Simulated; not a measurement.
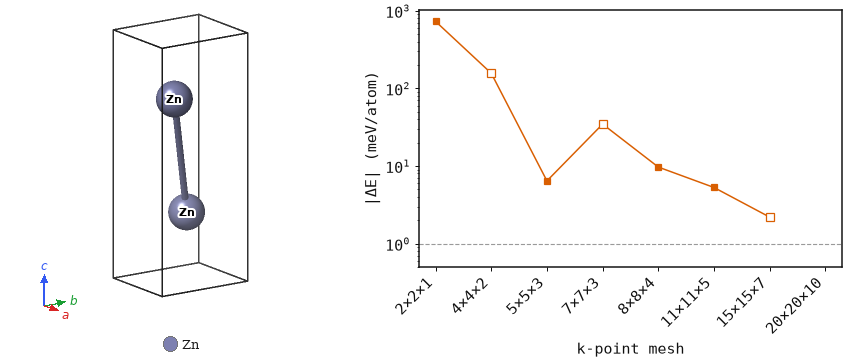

Beside the plot: the structure.

Scan of the k-point mesh.
System: Zn (P6_3/mmc, 2 atoms in the cell).
Method: DFT, r2SCAN, plane waves (500 eV) with PAW, scalar-relativistic; Fermi–Dirac smearing of 0.1 eV.
ΔE is the free energy less its value at the densest setting, 20×20×10.
Dashed lines or grey bands mark the tolerance: 1 meV/atom.
On logarithmic panels, open markers lie below the reference value and filled ones above.

Q: From which setting is the free energy converged to 1 meV/atom?

A: The free energy at the last setting but one, 15×15×7, is still more than 1 meV/atom from the densest setting's value, so the scan doesn't show it converged. It is off by 730 meV/atom at 2×2×1, 35 meV/atom at 7×7×3 and 2.2 meV/atom at 15×15×7.

Run times: 8 timed runs behind this (inputs of 2 atoms) took 0.6 to 6.3 s of wall time each (median 1 s), on 2 threads of Arm Neoverse V2. The hosts were shared with other jobs. The program was a development build.
